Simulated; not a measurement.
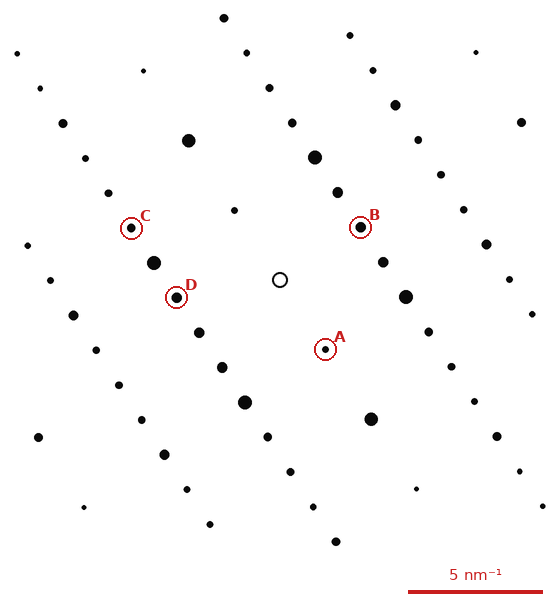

Simulated selected-area electron diffraction pattern (200 kV, kinematic approximation, thin crystal, B = 0.3 Å² for all atoms). The zone axis points towards the electron source and the pattern is seen from the source side.

TiS, space group P6_3/mmc (No. 194), a = 3.20 Å, c = 6.41 Å (hexagonal axes). Structure: the geometry relaxed with DFT PBEsol, scalar-relativistic, plane waves, PAW; the starting structure was generated, so it need not be a known form of this composition.

Spot A is indexed 0 0 -2 and spot B 0 1 0.

### Give hkl for C, D.

C = −(3/2)A − B = 0 -1 3 (d = 1.694 Å). D = −(1/2)A − B = 0 -1 1 (d = 2.547 Å).

### Find the zone axis.

The cross product of A and B is parallel to [100]; every spot obeys hu + kv + lw = 0.

### What are the spacings of A and B and the angle between them?

d(A) = 3.206 Å, d(B) = 2.775 Å, and the angle is 90.0°.

Cost: the PBEsol cell relaxation behind this (4 atoms in its input) took 22 s of wall time on 4 threads (processor not recorded). The program was a development build.
